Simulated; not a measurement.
System: Li (space group Pm-3m).

Calculation: plane-wave DFT, scalar-relativistic PAW made under PBE with cores redone for the functional, no dispersion; the given relaxed cell is scaled uniformly, energy at zero smearing counts from the unscaled cell, pressure at the given Fermi-Dirac smearing is positive in compression. All runs: no spin polarisation.

wave cutoff 420 eV; smearing width 0.1 eV; k mesh 13×13×13.

V(given) differs: revPBE 21.40 Å³/atom, BLYP 20.26 Å³/atom, PBEsol 20.33 Å³/atom.

Describe the result: the energy change per atom against V/V(given), with one curve for each functional. The cases: revPBE; BLYP; PBEsol.

The fitted equilibrium volumes, smallest first, are BLYP 20.17, PBEsol 20.33, revPBE 21.33 Å³/atom. The fitted bulk moduli, smallest first, are revPBE 11.6, BLYP 12.1, PBEsol 12.3 GPa.

revPBE:
| V/V(given) | energy change per atom (meV) |
| --- | --- |
| 0.88 | 12.58 |
| 0.92 | 5.11 |
| 0.96 | 1.10 |
| 1.00 | 0.00 |
| 1.04 | 1.35 |
| 1.08 | 4.77 |
| 1.12 | 9.92 |

BLYP:
| V/V(given) | energy change per atom (meV) |
| --- | --- |
| 0.88 | 12.30 |
| 0.92 | 4.93 |
| 0.96 | 1.02 |
| 1.00 | 0.00 |
| 1.04 | 1.40 |
| 1.08 | 4.82 |
| 1.12 | 9.94 |

PBEsol:
| V/V(given) | energy change per atom (meV) |
| --- | --- |
| 0.88 | 13.36 |
| 0.92 | 5.56 |
| 0.96 | 1.30 |
| 1.00 | 0.00 |
| 1.04 | 1.20 |
| 1.08 | 4.49 |
| 1.12 | 9.56 |

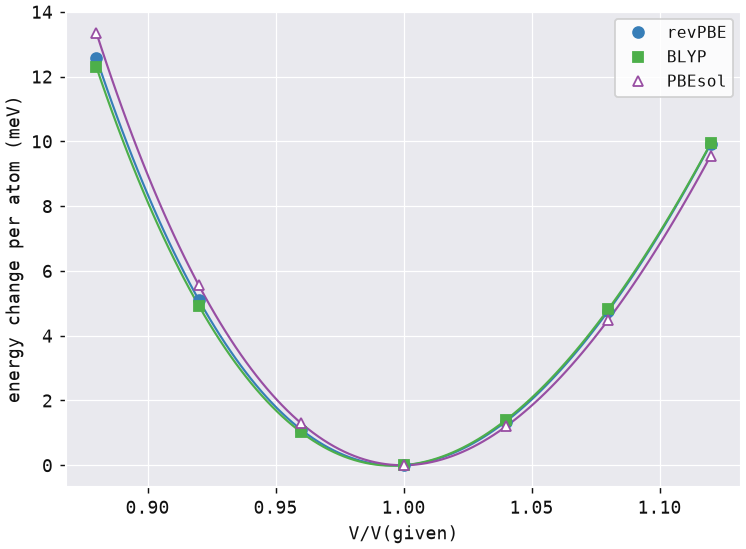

Wall-clock times: PBEsol equation of state (7 runs), 0.31 to 0.45 s each on 2 threads of Arm Neoverse V2; BLYP equation of state (7 runs), 0.3 to 0.49 s each on 2 threads (processor not recorded); revPBE equation of state (7 runs), 0.41 to 0.68 s each on 2 threads (processor not recorded). The times give a sense of scale, and aren't a controlled comparison. Some hosts were shared, and the program was a development build.
